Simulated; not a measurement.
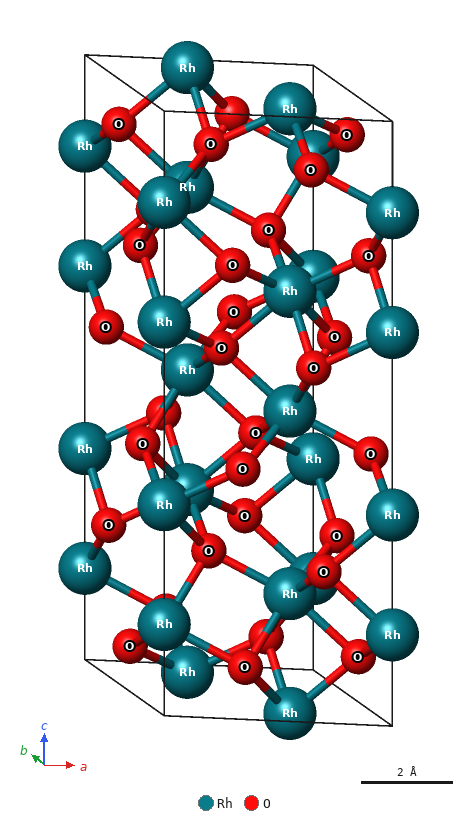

The crystal in a ball-and-stick representation, seen slightly off an axis. One conventional unit cell is framed, with atoms on its boundary repeated.

Rh2O3, corundum, space group R-3c (No. 167), a = 5.139 Å, b = 5.139 Å, c = 13.878 Å, α = 90.00°, β = 90.00°, γ = 120.00°. The initial geometry was a structure type filled with these elements by a generator (whether the compound takes this form wasn't checked). Earlier steps of the study may have refined or changed the cell and positions. The program was used for an electronic-structure calculation on it.

This one geometry was computed with an electronic-structure code (DFT, plane waves, PAW) at five levels of theory: PBE, HSE06, PBE0, r2SCAN and PBE with spin-orbit coupling. It was relaxed beforehand with r2SCAN.

**Which level gives the highest pressure at this volume, and what does that say about its equilibrium volume?**

Highest: PBE (6.1 GPa) and PBE with spin-orbit coupling (6.3 GPa), which points to the largest equilibrium volume. Lowest, with the smallest volume: HSE06 (-4.8 GPa) and PBE0 (-4.6 GPa). Levels within 0.5 GPa of each other can't be told apart.

**How does the band gap change with the level of theory?**

PBE: a gap of 0.61 eV, indirect; PBE with spin-orbit coupling: a gap of 0.62 eV, indirect; r2SCAN: a gap of 0.98 eV, indirect; HSE06: a gap of 2.53 eV, indirect; PBE0: a gap of 3.31 eV, indirect.

**Collect the results in a table.**

| level | cutoff (eV) | k-mesh of the run's cell | gap (eV) | pressure (GPa) |
| --- | --- | --- | --- | --- |
| PBE | 420 | 6×6×6 | 0.61 | 6.1 |
| HSE06 | 420 | 4×4×4 | 2.53 | -4.8 |
| PBE0 | 420 | 4×4×4 | 3.31 | -4.6 |
| r2SCAN | 500 | 6×6×6 | 0.98 | 0.0 |
| PBE with spin-orbit coupling | 420 | 6×6×6 | 0.62 | 6.3 |

Gaps are taken on the k-mesh, the band path or extra points of each run.

Time and hardware: 5 timed runs behind this (inputs of 10 atoms) took 5.8 to 95 s of wall time each (median 9.9 s), on 2 threads of AMD EPYC 7R13 (Zen 3), plus one NVIDIA H100 GPU for 3 of the runs. Among them: PBE band structure, 8.7 s on 2 threads; r2SCAN single point, 9.9 s on 2 threads; HSE06 single point, 43 s on one NVIDIA H100 GPU, with 2 threads; PBE0 single point, 95 s on one NVIDIA H100 GPU, with 2 threads. This isn't a like-for-like benchmark. The hosts were shared with other jobs. The program was a development build.
